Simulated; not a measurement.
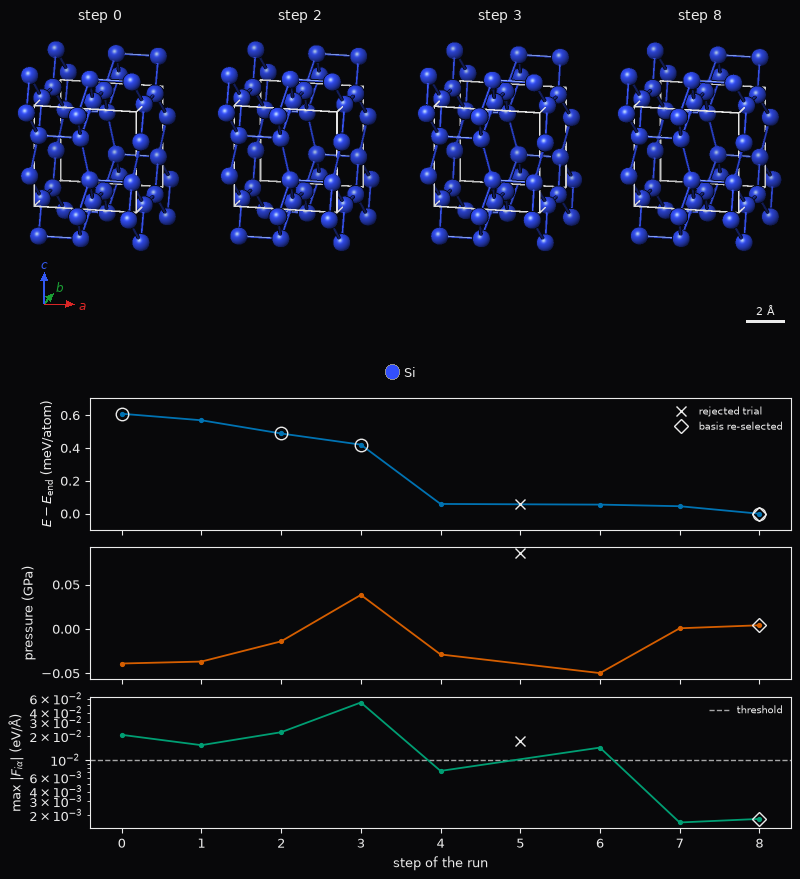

Frames of a relaxation of a crystal of Si (a generated structure, set up in Pmma), marked on the history of the run. Style: ball-and-stick. Shown: the cell of the calculation, slightly off an axis.

Method: DFT PBE, scalar-relativistic, plane waves, PAW.

Input
```yaml
crystal:
  lattice:
    - [5.6886268003, 0.0, 0.0]
    - [0.0, 5.7924811475, 0.0]
    - [0.0, 0.0, 5.5980811383]
  atoms:
    - { symbol: Si, position: [0.4561604316, 0.0, 0.7048899038] }
    - { symbol: Si, position: [0.0438395684, 0.0, 0.7048899038] }
    - { symbol: Si, position: [0.5438395684, 0.0, 0.2951100962] }
    - { symbol: Si, position: [0.9561604316, 0.0, 0.2951100962] }
    - { symbol: Si, position: [0.0, 0.2925103428, 0.0] }
    - { symbol: Si, position: [0.5, 0.7074896572, 0.0] }
    - { symbol: Si, position: [0.0, 0.7074896572, 0.0] }
    - { symbol: Si, position: [0.5, 0.2925103428, 0.0] }
basis:
  ecutwfc: 420
kpoints:
  mp_grid: { grid: [8, 8, 8] }
hamiltonian:
  xc: pbe
scf:
  occupations: { method: gaussian, width: 0.1 }
output:
  forces: true
  stress: true
  eigenvalues: true
  write_density: true
  write_potential: true
  elf: true
  volumetric_format: npy
relax:
  adjacent_minimum: "off"
  f_tol: 0.01
  max_steps: 80
  cell: { stress_tol: 0.05 }
```

Run as
```bash
dft run input.yaml --threads 1 --pin off --max-ram 2560MiB --backend cpu --events-out ev --progress --plain --runs-dir out
```

Describe the path.

Answer. After 6 accepted moves (8 points after the start) the energy has fallen by 0.6 meV per atom. The largest force component goes from 0.021 to 0.0018 eV/Å. Pressure: −0.04 GPa at the start and 0.00 GPa at the end. The line search rejected the trial step at point 5 of the run, counted from 0. The SCF was repeated once at an unchanged geometry on a basis and grid sized afresh for the cell, which shifted the energy by less than 0.05 meV per atom at most. The largest moves relative to the cell, 0.036 Å, are those of Si1, Si2, Si3 and Si4. Si3 goes roughly along +a. The volume changes by +0.9 %, with a 5.689 → 5.824 Å (+2.4 %), b 5.792 → 5.766 Å (−0.4 %), c 5.598 → 5.545 Å (−0.9 %). Some distances before and after: Si5–Si7 2.404 → 2.388 Å, Si1–Si2 2.346 → 2.331 Å, Si1–Si6 2.380 → 2.374 Å. Bond angles that change, for instance: Si2–Si1–Si3 102.3° → 104.4°. The space group stays Pmma (No. 51). Energy changes below include the shifts from bases selected anew. From step 0 to 2: volume +0.3 %, energy −0.1 meV per atom. From step 2 to 3: Si atoms move most (0.04 Å), volume +1.1 %, energy −0.1 meV per atom. From step 3 to 8: Si atoms move most (0.02 Å), volume −0.5 %, energy −0.4 meV per atom.

Timing: the PBE cell relaxation behind this (8 atoms in its input) took 6.2 min (wall time) on one thread of Arm Neoverse V1, with a peak memory of 0.69 GiB. The host was shared with other jobs. The program was a development build.
